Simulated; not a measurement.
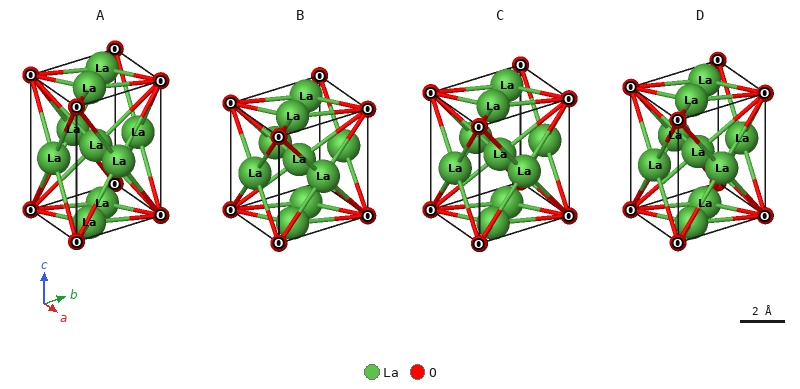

4 geometries from one relaxation of solid La5O (a generated structure, set up in P6/mmm) (coarse preliminary run), in shuffled order. The picture is a ball-and-stick view of the cell of the calculation, seen slightly off an axis.

All numbers below come from DFT PBE, scalar-relativistic, plane waves, PAW. Settings: plane-wave cutoff 420 eV; k-point mesh 3 × 3 × 4; occupations gaussian; smearing width 0.1 eV; no spin polarisation; cell and atoms relaxed; force threshold 0.04 eV/Å; at most 70 steps.

Put them in the order of the run, from the start to the converged end.

B, C, D, A. They are steps 0, 2, 3, 8, at +224 meV per atom, +87.1 meV per atom, +47.2 meV per atom relative to the last. After 6 accepted moves (8 points after the start) the energy has fallen by 224 meV per atom. All forces vanish by symmetry, so only the cell relaxes. Pressure: 5.13 GPa at the start and 0.10 GPa at the end. The SCF was repeated twice at an unchanged geometry on a basis and grid sized afresh for the cell, which shifted the energy by 21.0 meV per atom at most. No atom moves by more than 0.005 Å relative to the cell. The volume changes by +14.0 %, with a = b 6.311 → 5.993 Å (−5.0 %), c 5.015 → 6.338 Å (+26.4 %). Among the contacts that change: La–La 3.099 → 3.611 Å, La–O 4.030 → 4.361 Å, La–O 3.643 → 3.460 Å, La–La 3.643 → 3.460 Å. The space group stays P6/mmm (No. 191).

Limits of the set-up: without a dispersion correction the spacing of layers or molecules that only dispersion holds together is unreliable.

Run time: the PBE cell relaxation behind this (6 atoms in its input) took 2 min of wall time on one thread of Intel Xeon at 2.5 GHz (Skylake/Cascade Lake), with a peak memory of 0.49 GiB. The command was `dft run input.yaml --threads 1 --pin off --max-ram 2560MiB --backend cpu --events-out ev --progress --plain --runs-dir out`. The host was shared with other jobs. The program was a development build.
